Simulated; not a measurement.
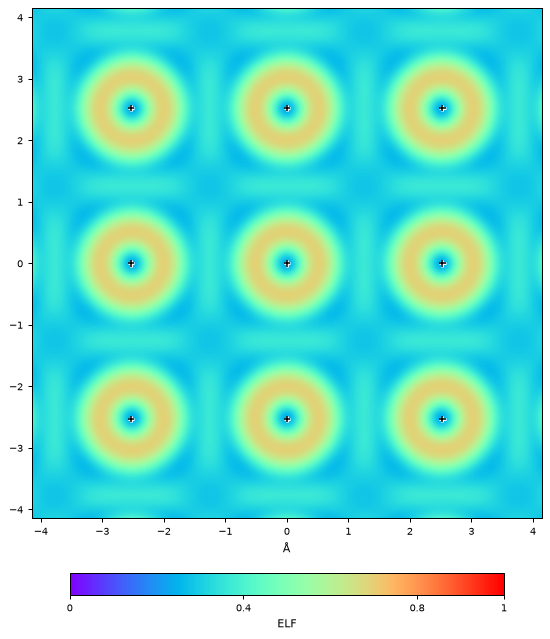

The electron localisation function on a plane through atoms (crosses mark nuclei in the plane).

Theory: DFT, PBEsol, plane waves (420 eV) with PAW, scalar-relativistic.

Candidates:
A. Os, a = 2.53 Å, b = 2.53 Å, c = 2.53 Å, α = 90.00°, β = 90.00°, γ = 90.00°. Space group Pm-3m; set up as Os, simple cubic; a generated structure, not necessarily the stable one; computed without spin polarisation.
B. Ge, a = 2.67 Å, b = 2.67 Å, c = 2.67 Å, α = 90.00°, β = 90.00°, γ = 90.00°. Space group Pm-3m; set up as Ge, simple cubic; a generated structure, not necessarily the stable one; a base cell at its own volume.

> Which system is this?

Candidate A: Os on the (001) plane of the conventional cell, which holds Os. Os–Os (2.53 Å): the ELF is about 0.35 at the midpoint.

Time and hardware: of two timed runs behind this, the shorter took 0.69 s of wall time and the longer 2.1 s, on 2 threads of Arm Neoverse V1 or Arm Neoverse V2. Of these: PBEsol equation of state, 0.69 s. The hosts were shared with other jobs. The program was a development build.
